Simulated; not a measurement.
System: Si2Mo.

Input

```
crystal:
  lattice:
    - [3.2073288126, -0.0001594096, 3.3375e-06]
    - [0.0003418707, 6.8592254149, 0.003364969]
    - [0.0001814687, 3.4247128805, 5.9452834973]
  atoms:
    - { symbol: Si, position: [0.0672434627, 0.3346672611, 0.7047415526] }
    - { symbol: Si, position: [0.5672353453, 0.060836186, 0.6068487134] }
    - { symbol: Si, position: [0.5672371054, 0.609019834, 0.3332861063] }
    - { symbol: Si, position: [0.0672412677, 0.9631486371, 0.3331554779] }
    - { symbol: Si, position: [0.5672395125, 0.33440544, 0.0591819994] }
    - { symbol: Si, position: [0.0672389837, 0.7063389762, 0.9614761788] }
    - { symbol: Mo, position: [0.5672399776, 0.667948871, 0.666771638] }
    - { symbol: Mo, position: [0.0672383789, 0.3349611099, 0.3329998493] }
    - { symbol: Mo, position: [0.5672399761, 0.0012766948, -0.0004155356] }
kpoints:
  mp_grid: { grid: [10, 6, 6] }
  band_path:
    path:
      - [0.0, 0.0, 0.0]
      - [0.5, 0.0, 2.6443e-06]
      - [0.5, 0.0, -0.4999973557]
      - [0.0, 0.0, -0.5]
      - [-3.27e-08, -0.5, -0.5]
      - [0.4999999673, -0.5, -0.4999973557]
      - [0.4999999673, -0.5, 2.6443e-06]
      - [-3.27e-08, -0.5, 0.0]
    npoints: 1
hamiltonian:
  xc: r2scan
  dispersion: rvv10
scf:
  occupations: { method: fermi_dirac, width: 0.03 }
  n_extra_bands: 6
output:
  forces: true
  stress: true
  eigenvalues: true
  write_density: true
  write_potential: true
  elf: true
  volumetric_format: npy
```

Launched as:

```sh
dft run input.yaml --threads 2 --pin off --max-ram 29491MiB --backend cpu --events-out ev --progress --plain --runs-dir out
```

Below, planes, directions and counts refer to the conventional cell (a = 6.86 Å, b = 6.86 Å, c = 3.21 Å, α = 90.00°, β = 90.00°, γ = 119.97°).

Space group P-62m (the run itself found Pm); a cell that goes back to a database of computed crystals (as listed there, or changed since), not necessarily the ambient phase; started from the K2O-143 prototype, which need not be the ambient phase; computed without spin polarisation.

Theory: DFT, r2SCAN+rVV10, plane waves, PAW.

Q: What can the converged valence pseudo-density and electron localisation function tell about the bonding?

A: Si–Mo (2.47 Å): the density is about 0.51 e/Å³ at the midpoint; the ELF peaks at about 0.80 in the valence shell of Si, 0.9 Å from its nucleus, and is about 0.45 at the midpoint.

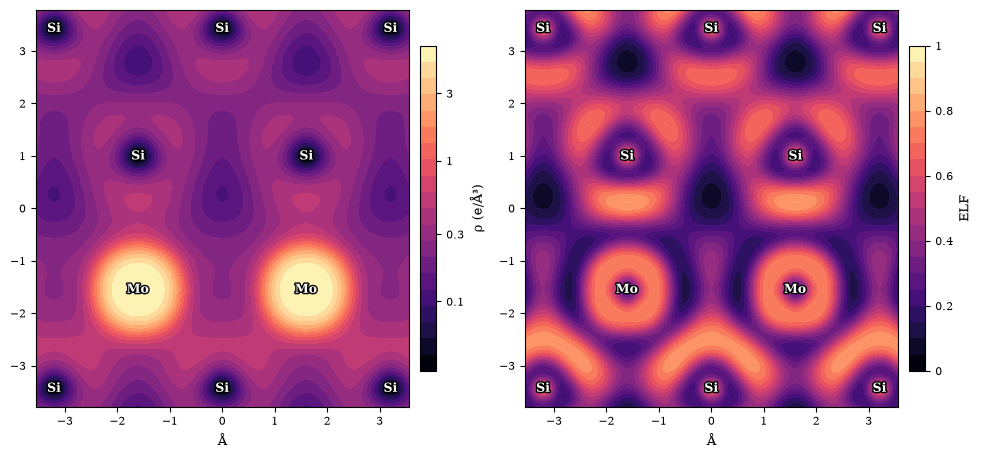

Computed valence pseudo-density and electron localisation function on the (11̄0) plane of the conventional cell, in this order. 

In a PAW calculation such maps are meaningful between the atoms, not at the nuclei.

Time and hardware: the r2SCAN+rVV10 single point behind this (9 atoms in its input) took 71 s of wall time on 2 threads of AMD EPYC 7R13 (Zen 3), with a peak memory of 1.2 GiB. The host was shared, so the time is rough. The program was a development build.
